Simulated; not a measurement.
```cif
data_structure
_symmetry_space_group_name_H-M 'P 1'
_symmetry_Int_Tables_number 1
_cell_length_a 7.1951
_cell_length_b 7.1951
_cell_length_c 7.1951
_cell_angle_alpha 90.000
_cell_angle_beta 90.000
_cell_angle_gamma 90.000
_cell_volume 372.49
loop_
_atom_site_label
_atom_site_type_symbol
_atom_site_fract_x
_atom_site_fract_y
_atom_site_fract_z
_atom_site_occupancy
Sc1 Sc 0.50000 0.00000 0.00000 1
Sc2 Sc 0.00000 0.50000 0.00000 1
Sc3 Sc 0.00000 0.00000 0.50000 1
Sc4 Sc 0.50000 0.50000 0.50000 1
Sc5 Sc 0.75000 0.25000 0.25000 1
Sc6 Sc 0.25000 0.75000 0.25000 1
Sc7 Sc 0.25000 0.25000 0.75000 1
Sc8 Sc 0.75000 0.75000 0.75000 1
Sc9 Sc 0.25000 0.25000 0.25000 1
Sc10 Sc 0.75000 0.75000 0.25000 1
Sc11 Sc 0.75000 0.25000 0.75000 1
Sc12 Sc 0.25000 0.75000 0.75000 1
In1 In 0.00000 0.00000 0.00000 1
In2 In 0.50000 0.50000 0.00000 1
In3 In 0.50000 0.00000 0.50000 1
In4 In 0.00000 0.50000 0.50000 1
```

Space group Fm-3m; a structure generated by program, which may or may not match a known phase; spin-polarised.

Computed with an electronic-structure code, DFT PBE, scalar-relativistic, plane waves, PAW.

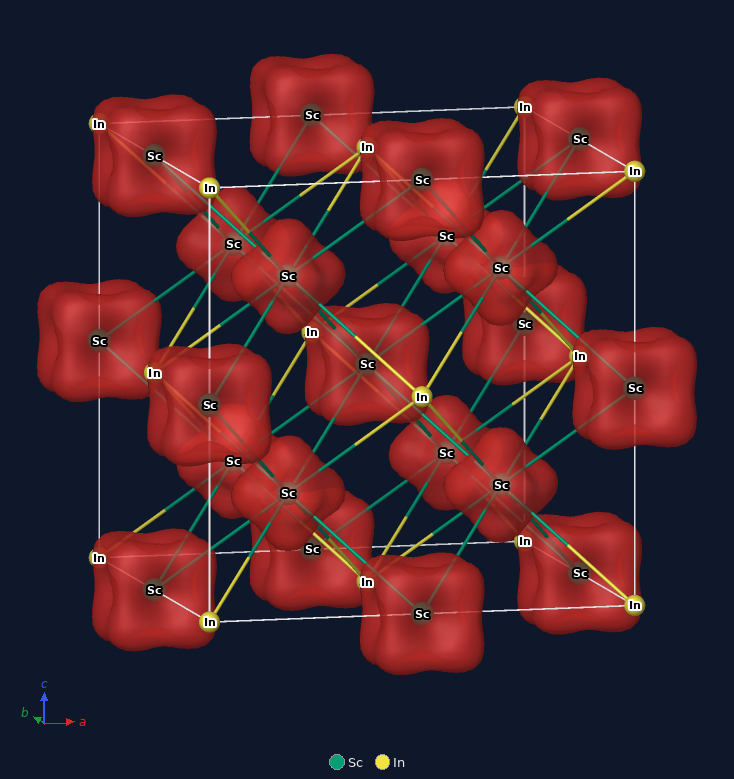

Sc3In. Isosurface of the spin density at +0.03 e/Å³ (red), seen slightly off an axis. Sticks mark near contacts.

**Which atoms carry the moments, and with what signs?**

The largest spin moments sit on Sc: +0.4 μB (×4) in one cell of 16 atoms, with smaller moments on other sites: Sc (up to +0.28 μB): parallel main moments, as the calculation's own cell holds one site of this kind. The cell of the calculation (4 atoms) carries 1.4 μB of net spin moment.

Cost: the PBE cell relaxation behind this (4 atoms in its input) took 1.9 min on one thread of Arm Neoverse V2, with a peak memory of 0.61 GiB. Command: `dft run input.yaml --threads 1 --pin off --max-ram 2560MiB --backend cpu --events-out ev --progress --plain --runs-dir out`. The host was shared, and the program was a development build.
